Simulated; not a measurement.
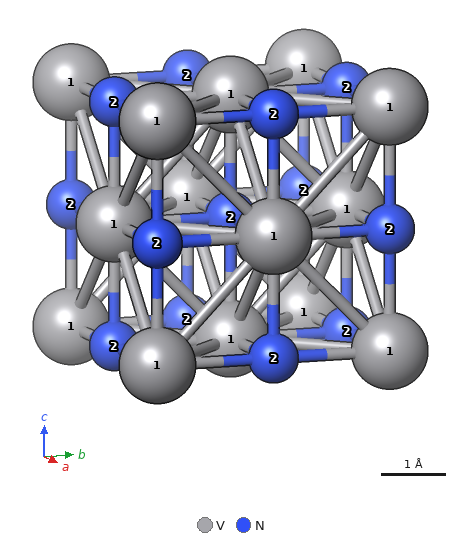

Fig. 1: The starting structure (ball-and-stick view of the cell 4 times as large as that of the calculation, set on its symmetry axes, seen slightly off an axis; atoms are numbered from 1 in the order of the input). Near neighbours in the crystal (not all of them lie inside the picture): V has 6 N at 1.96 Å and 12 V at 2.77 Å; N has 6 V at 1.96 Å.

# Geometry relaxation of VN

The run: geometry relaxation of VN (Fm-3m, 2 atoms in the cell). Method and program: DFT, PBE, all-electron LAPW, scalar-relativistic, no spin polarisation.

It belongs to a series of runs on one base structure; here: rocksalt relaxed under pressure, LAPW. Figures and captions count atoms from 1; the log counts them from 0 in places.

### Output
```
The last accepted step is kept in [file] (removed where the run ends without a failure and the disk answers)
LAPW: plane waves up to 10.943 Å⁻¹, error target 5.0e-4 eV per atom; small_component_spin mean_spin; N in spheres of 0.858 Å, 7 of its electrons in bands, Dirac shells []; V in spheres of 1.042 Å, 21 of its electrons in bands, Dirac shells [] (how accurate: hamiltonian.pseudopotentials.lapw.basis_error, Limitations)
Engine: dft, aarch64-unknown-linux-gnu
Pseudopotentials: kind: all_electron
Pseudopotential: V, LAPW, valence charge 21, lapw/all_electron/scalar/gaussian/V, Koelling and Harmon's equation, gaussian nucleus
Pseudopotential: N, LAPW, valence charge 7, lapw/all_electron/scalar/gaussian/N, Koelling and Harmon's equation, gaussian nucleus
Functional definition: PBE
  parameter kappa = 0.804
  parameter beta = 0.06672455060314922
  exchange = pbe_x(kappa = kappa, mu = beta*pi^2/3)
  correlation = pbe_c(beta = beta)
Crystal: 2 atoms, lattice volume = 15.022 Å³
Basis set: ecut = 456.20348350661897 eV, 331 PW (Γ), exchange–correlation at level 2
Bands: 18, of which v1, the nominal top of the filled ones, is band 14 counted from 1 (13 counted from 0)
Symmetry: 48 space group operations
Space group: Fm-3m (ITA 225), of the structure as read, at distance tolerance 2.5e-5 Å
k-points: 145 of 4096
Non-local potential: V, projectors of the file, none
Non-local potential: N, projectors of the file, none
Initial density: superposition of atomic densities (chi_scale 0.1, normalization cell, long waves kept (reshape's long-wave potential 0.00 eV rms))
Initial wavefunctions: plane waves of lowest kinetic energy (no species holds an atomic orbital)
Functional: x = pbe(κ = 0.804, μ = 0.2195149727645171), c = pbe(β = 0.06672455060314922)
iter 1 solved again at ethr=1.92e-2 eV; its pass at ethr=1.00e-1 eV (dr2=5.36e0 eV) is discarded
SCF iter   1: F=—  HF=-27325.952108 eV  |F-HF|=—  |Δ(HF+E_count)|=         —  Δρ=1.88e-1  dr2=5.36e0  ethr=1.92e-2  ⟨swp⟩=2.0  Hψ=31061  notcnv=0
automatic band count: the SCF goes on with 22 bands, as 18 were too few: the levels above may hold too much charge
preconditioner: auto → none  [metal: Δε(μ)=0.008 eV  Ē_g=17.773 eV  σ=0.100 eV  W_gap=0.02  n_scr=8 (ndim 8)  ℏωp=30.3 eV  f_vac=0.000  D(μ)=1.11/eV (n_scr^D=14)  sad-step TF]
iter 2 solved again at ethr=1.38e-3 eV; its pass at ethr=1.92e-2 eV (dr2=3.88e-1 eV) is discarded
SCF iter   2: F=—  HF=-27324.192934 eV  |F-HF|=—  |Δ(HF+E_count)|=    1.76e0  Δρ=6.05e-2  dr2=3.88e-1  ethr=1.38e-3  ⟨swp⟩=2.0  Hψ=15931  notcnv=0
SCF iter   3: F=—  HF=-27323.769312 eV  |F-HF|=—  |Δ(HF+E_count)|=   4.24e-1  Δρ=2.49e-2  dr2=9.53e-2  ethr=1.38e-3  ⟨swp⟩=2.0  Hψ=9185  notcnv=0
SCF iter   4: F=—  HF=-27323.786237 eV  |F-HF|=—  |Δ(HF+E_count)|=         —  Δρ=1.52e-2  dr2=3.13e-2  ethr=3.40e-4  ⟨swp⟩=2.0  Hψ=9072  notcnv=0
the basis was enlarged: its passes take 439.5 KiB over the memory plan, 1 of 1 planned eigensolver slots
SCF iter   5: F=—  HF=-27323.765686 eV  |F-HF|=—  |Δ(HF+E_count)|=   2.06e-2  Δρ=1.96e-3  dr2=5.58e-4  ethr=1.12e-4  ⟨swp⟩=2.0  Hψ=8698  notcnv=0
SCF iter   6: F=—  HF=-27323.765442 eV  |F-HF|=—  |Δ(HF+E_count)|=   2.44e-4  Δρ=4.76e-4  dr2=3.45e-5  ethr=1.99e-6  ⟨swp⟩=2.0  Hψ=8724  notcnv=0
SCF iter   7: F=—  HF=-27323.765429 eV  |F-HF|=—  |Δ(HF+E_count)|=   1.26e-5  Δρ=1.28e-4  dr2=2.52e-6  ethr=1.23e-7  ⟨swp⟩=2.0  Hψ=8720  notcnv=0
SCF iter   8: F=-27323.765428 eV  HF=-27323.765428 eV  |F-HF|=7.27e-8  |Δ(HF+E_count)|=   1.05e-6  Δρ=1.58e-5  dr2=3.81e-8  ethr=8.99e-9  ⟨swp⟩=2.0  Hψ=8720  notcnv=0
SCF 1 converged in 8 iterations: F = -27323.765428 eV  dr2 = 3.81e-8
relax step   1: F+E_penalty+E_count = -27323.76542813 eV  Δ(F+E_penalty+E_count) = +0.000e0 eV  max|allowed force component| = 2.498e-29 eV/Å  Δτ_max = 0.0000 Å  P = +64.905 GPa  Ω = 15.022 Å³  (8 SCF iters, accepted)
Crystal: 2 atoms, lattice volume = 15.020 Å³
Basis set: ecut = 456.240816479302 eV, 331 PW (Γ), exchange–correlation at level 2
Bands: 22, of which v1, the nominal top of the filled ones, is band 14 counted from 1 (13 counted from 0)
Initial density: handed on by an earlier stage of this run
Initial wavefunctions: those handed on with the density
iter 1 solved again at ethr=3.27e-10 eV; its pass at ethr=1.00e-1 eV (dr2=9.15e-8 eV) is discarded
SCF iter   1: F=—  HF=-27323.764680 eV  |F-HF|=—  |Δ(HF+E_count)|=         —  Δρ=2.38e-5  dr2=8.67e-8  ethr=3.27e-10  ⟨swp⟩=4.0  Hψ=15814  notcnv=0
preconditioner: auto → none  [metal: Δε(μ)=0.004 eV  Ē_g=16.568 eV  σ=0.100 eV  W_gap=0.01  n_scr=8 (ndim 8)  ℏωp=30.3 eV  f_vac=0.000  D(μ)=1.28/eV (n_scr^D=14)]
SCF iter   2: F=—  HF=-27323.764681 eV  |F-HF|=—  |Δ(HF+E_count)|=   6.22e-7  Δρ=2.84e-5  dr2=1.19e-7  ethr=3.10e-10  ⟨swp⟩=2.2  Hψ=8756  notcnv=0
iter 3 solved again at ethr=1.18e-12 eV; its pass at ethr=3.10e-10 eV (dr2=3.30e-10 eV) is discarded
SCF iter   3: F=-27323.764681 eV  HF=-27323.764681 eV  |F-HF|=5.82e-11  |Δ(HF+E_count)|=   5.39e-8  Δρ=1.57e-6  dr2=3.31e-10  ethr=5.75e-12 (applied; sched 1.18e-12)  ⟨swp⟩=2.0  Hψ=14830  notcnv=0
SCF 2 converged in 3 iterations: F = -27323.764681 eV  dr2 = 3.31e-10
relax step   2: F+E_penalty+E_count = -27323.76468084 eV  Δ(F+E_penalty+E_count) = +7.473e-4 eV  max|allowed force component| = 1.538e-29 eV/Å  Δτ_max = 0.0000 Å  P = +64.979 GPa  Ω = 15.020 Å³  (3 SCF iters, accepted)
iter 1 solved again at ethr=1.07e-12 eV; its pass at ethr=1.00e-1 eV (dr2=2.99e-10 eV) is discarded
SCF iter   1: F=—  HF=-27323.764680 eV  |F-HF|=—  |Δ(HF+E_count)|=         —  Δρ=1.50e-6  dr2=2.94e-10  ethr=8.43e-12 (applied; sched 1.07e-12)  ⟨swp⟩=3.0  Hψ=15859  notcnv=0
SCF iter   2: F=-27323.764681 eV  HF=-27323.764681 eV  |F-HF|=2.55e-11  |Δ(HF+E_count)|=   5.99e-7  Δρ=8.35e-7  dr2=6.73e-11  ethr=9.32e-12 (applied; sched 1.05e-12)  ⟨swp⟩=3.0  Hψ=9921  notcnv=0
SCF 3 converged in 2 iterations: F = -27323.764681 eV  dr2 = 6.73e-11
relax step   3: F+E_penalty+E_count = -27323.76468084 eV  Δ(F+E_penalty+E_count) = -4.526e-9 eV  max|allowed force component| = 1.328e-29 eV/Å  Δτ_max = 0.0000 Å  P = +64.979 GPa  Ω = 15.020 Å³  stress off target by 2.09e-2 GPa  SCF on the basis re-selected at this cell (its energy is not comparable with the rows above)  (2 SCF iters)
```

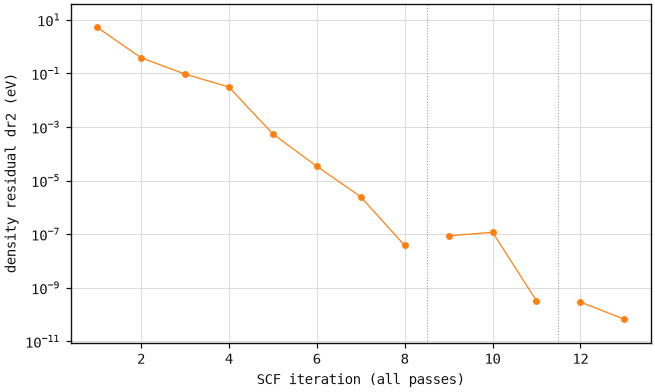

Fig. 2: Convergence of the self-consistent field: density residual dr2 against the SCF iteration. The dotted lines part the SCF passes of the relaxation: geometry steps, rejected trials and re-solves on a re-selected basis. The passes take 8, 3 and 2 iterations.

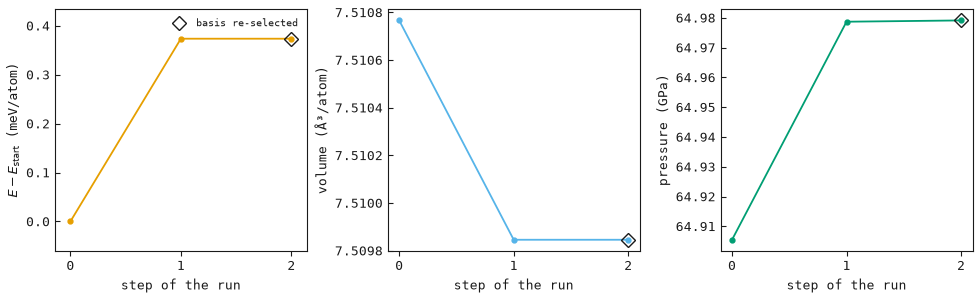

Fig. 3: Progress of the relaxation, step by step (the first geometry is step 0 here and step 1 in the log). Over 1 geometry step the energy rises by 0.4 meV per atom. All forces vanish by symmetry, so only the cell relaxes. Pressure: 64.91 GPa at the start and 64.98 GPa at the end. No atom moves by more than 0.005 Å. The cell stays as it was. The space group stays Fm-3m (No. 225). A last SCF at the same geometry on a re-selected plane-wave basis shifts the energy by next to nothing (0.0 meV per atom).

```
basis re-selected at this cell: Δ(F+E_penalty+E_count) = -4.526e-9 eV, ΔP = +0.000 GPa vs the last step (what re-selecting the basis moved, after the strain that the cell walked since its last selection, with what the two solves' SCF thresholds leave and, on support functions, any second-order correction that the steps lacked; it is no measure of the basis error at this ecutwfc). This SCF's stress stands 2.09e-2 GPa from its target on what of the cell is left free (relax.cell.stress_tol is 3.30e-2 GPa) and its largest allowed force component is 1.33e-29 eV/Å (relax.f_tol is 5.00e-3 eV/Å): within both
SCF converged after 2 iterations
Free energy (F): -27323.764681 eV
Harris-Foulkes:  -27323.764681 eV  (|F-HF|=2.55e-11)
Internal energy: -27323.721899 eV  (E = F + TS)
E sigma→0 (E₀):  -27323.743290 eV
Entropy (-TS):   -0.042782 eV (-21.391 meV/atom)
Fermi energy:    22.559584 eV
--- Per-component energies (eV) ---
  E_band       = -4750.306599
  E_kinetic    = 27612.229847
  E_xc         = -1428.898774
  E_electrostatic = -53507.052973  (all electrons and nuclei)
  E_smearing   = -0.042782  (= −TS)
  E_closure    = 0.000000  (closes the sum)
  E_atoms      = -27305.426087  (free atoms, spherical and without spin; not in F)
  Σ components = -27323.764681   (vs F -27323.764681, Δ=0.00e0)
  Basis errors (estimates in eV, not in F): energy 2.0e-4 per atom: plane waves 1.8e-4 (1.0e-4 summed), levels above the bands 7.7e-88, relativity 2.1e-8, radial functions 1.8e-5, core shells 1.5e-14; eigenvalues (radial functions only) 1.1e-5; not estimated: angular momenta, meshes, grids; target (lapw.basis_error) 5.0e-4; muffin-tin radii N 0.858 Å, V 1.042 Å
--- Forces (eV/Å), atoms counted from 1 ---
  atom   1  V     -0.00000000     0.00000000    -0.00000000
  atom   2  N      0.00000000    -0.00000000     0.00000000
  max |Σ_I F_I| component: 1.64e-29 eV/Å
--- Stress (GPa, compression-positive) ---
       64.979130      -0.000000      -0.000000
       -0.000000      64.979130      -0.000000
       -0.000000      -0.000000      64.979130
  P = ⅓ Tr σ = 64.9791 GPa (649.791 kbar)
--- Band table (eV; the first three rows and the last of 145) ---
  k-point 0: bands = ["-574.9711", "-475.4169", "-475.4169", "-475.4169", "-355.2223", "-42.8993", "-16.4149", "-16.4149", "-16.4149", "3.3654", "19.9790", "19.9790", "19.9790", "20.6169", "20.6169", "20.6169", "21.9682", "21.9682", "30.4199", "36.9239", "44.2540", "44.2540"]
  k-point 1: bands = ["-574.9711", "-475.4169", "-475.4169", "-475.4169", "-355.2223", "-42.8938", "-16.4498", "-16.4177", "-16.4177", "3.4665", "19.2575", "19.3868", "19.3868", "20.7920", "20.7920", "21.1123", "22.5388", "22.5388", "30.6191", "36.9815", "44.1552", "44.1552"]
  k-point 2: bands = ["-574.9711", "-475.4169", "-475.4169", "-475.4169", "-355.2223", "-42.8782", "-16.5483", "-16.4258", "-16.4258", "3.7608", "18.1184", "18.4567", "18.4567", "21.0657", "21.0657", "21.6527", "23.6413", "23.6413", "31.1279", "37.0369", "43.8000", "43.8000"]
  k-point 144: bands = ["-574.9711", "-475.4169", "-475.4169", "-475.4169", "-355.2223", "-42.7060", "-16.9223", "-16.9223", "-16.7187", "5.9002", "15.5515", "15.5515", "15.6484", "22.7205", "22.7205", "24.1321", "25.5371", "26.1380", "36.0958", "36.0958", "38.0405", "41.9910"]
--- Relaxed structure (2 steps of the walk, 2 accepted, 1 SCFs on fresh bases) ---
  F+E_penalty+E_count = -27323.76468084 eV   max|allowed force component| = 1.328e-29 eV/Å   (the final SCF, on the basis selected at the relaxed cell)
  cell:  # Å, volume = 15.0197 Å³
    - [1.2101508578127028e-34, 1.9582895448698248, 1.9582895448698248]
    - [1.9582895448698248, -1.2738430082238973e-34, 1.9582895448698248]
    - [1.9582895448698248, 1.9582895448698248, -1.0827665569903126e-34]
  atoms:
    - { symbol: V, position: [1.1684697245641255e-36, -8.483410329027212e-37, -1.7607078041377239e-37] }
    - { symbol: N, position: [0.49999999999999994, 0.49999999999999994, 0.49999999999999994] }
```

### Trajectory as extended XYZ (Å, eV, eV/Å), 3 frames, from step=1 to step=3
```
2
Lattice="0.0000 1.9584 1.9584 1.9584 0.0000 1.9584 1.9584 1.9584 0.0000" Properties=species:S:1:pos:R:3:forces:R:3 step=1 energy=-27323.76543 pressure_GPa=64.91
V     0.0000    0.0000    0.0000    0.0000   0.0000   0.0000
N     1.9584    1.9584    1.9584    0.0000   0.0000   0.0000
2
Lattice="0.0000 1.9583 1.9583 1.9583 0.0000 1.9583 1.9583 1.9583 0.0000" Properties=species:S:1:pos:R:3:forces:R:3 step=2 energy=-27323.76468 pressure_GPa=64.98
V     0.0000    0.0000    0.0000    0.0000   0.0000   0.0000
N     1.9583    1.9583    1.9583    0.0000   0.0000   0.0000
2
Lattice="0.0000 1.9583 1.9583 1.9583 0.0000 1.9583 1.9583 1.9583 0.0000" Properties=species:S:1:pos:R:3:forces:R:3 step=3 energy=-27323.76468 pressure_GPa=64.98
V     0.0000    0.0000    0.0000    0.0000   0.0000   0.0000
N     1.9583    1.9583    1.9583    0.0000   0.0000   0.0000
```

This output came from the following input.

### The input
```yaml
crystal:
  lattice:
    - [0.0, 1.9583696706, 1.9583696706]
    - [1.9583696706, 0.0, 1.9583696706]
    - [1.9583696706, 1.9583696706, 0.0]
  atoms:
    - { symbol: V, position: [0.0, 0.0, 0.0] }
    - { symbol: "N", position: [0.5, 0.5, 0.5] }
kpoints:
  mp_grid: { grid: [16, 16, 16] }
scf:
  occupations: { method: fermi_dirac, width: 0.1 }
hamiltonian:
  xc: pbe
  pseudopotentials: { kind: all_electron, lapw: { basis_error: 0.0005 } }
output:
  forces: true
  stress: true
  eigenvalues: true
relax:
  f_tol: 0.005
  max_steps: 12
  cell: { p_target: 65.0, stress_tol: 0.033 }
```

Launch command:
```bash
dft run input.yaml --threads 1 --pin off --max-ram 3584MiB --backend cpu --events-out ev --progress --plain --runs-dir out
```

### Results in brief

- outcome: converged
- space group (tolerance 0.01 Å): Fm-3m (225)
- electrons in bands: 28
- free energy: −27323.7647 eV
- Fermi energy: 22.560 eV
- pressure: 64.98 GPa
- final volume: 15.02 Å³
- largest force (length of the vector) at the end: under 0.001 eV/Å
- final cell: a = 2.769 Å, b = 2.769 Å, c = 2.769 Å, α = 60.00°, β = 60.00°, γ = 60.00°
- hardware: 1 thread of Arm Neoverse V2, 24 GiB of memory available, shared host
- wall time: 39 s
- peak memory: 0.55 GiB

### Notes

The run has no spin polarisation, so a magnetic state may lie lower. The cell was relaxed to the target pressure of the input; what is minimised is then the enthalpy E + pV.
